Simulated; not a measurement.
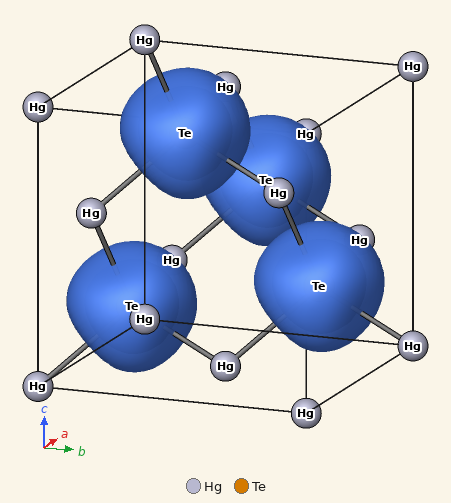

The picture shows: HgTe. Isosurface of the ELF at 0.55 (blue), seen at an oblique angle. Only the valence region is drawn (cores and ρ < 0.01 e/Å³ removed). Sticks mark near contacts.

Space group F-43m; a structure from a database of computed crystals, not necessarily the ambient phase; started from the BeS-216 prototype, which need not be the ambient phase.

The calculation used DFT, PBEsol, plane waves, PAW.

Core electrons are frozen (PAW), and the valence fields are smoothed inside the atomic spheres.

```
CELL_PARAMETERS angstrom
6.51371 0.00000 0.00000
0.00000 0.00000 -6.51371
0.00000 6.51371 0.00000
ATOMIC_POSITIONS crystal
Hg 0.50000 0.50000 0.00000
Hg 0.00000 0.50000 0.50000
Hg 0.00000 0.00000 0.00000
Hg 0.50000 0.00000 0.50000
Te 0.75000 0.75000 0.25000
Te 0.25000 0.75000 0.75000
Te 0.25000 0.25000 0.25000
Te 0.75000 0.25000 0.75000
```

What do the ELF domains correspond to?

At this value the surface marks out four regions wrapped around Te (the valence shell of each), counted in one cell of 8 atoms. Any copies at cell faces, edges or corners count once. Along the contacts the grid gives the following. Hg–Te (2.82 Å): the ELF is about 0.40 at the midpoint and 0.25 at its lowest between the atoms; no localised pair shows between them.

Cost: the PBEsol relaxation behind this (2 atoms in its input) took 24 s on 2 threads of Intel Xeon at 2.5 GHz (Skylake/Cascade Lake), with a peak memory of 0.39 GiB. Command: `dft run input.yaml --threads 2 --pin off --max-ram 2211MiB --backend cpu --events-out ev --progress --plain --runs-dir out`. The host was shared, and the program was a development build.
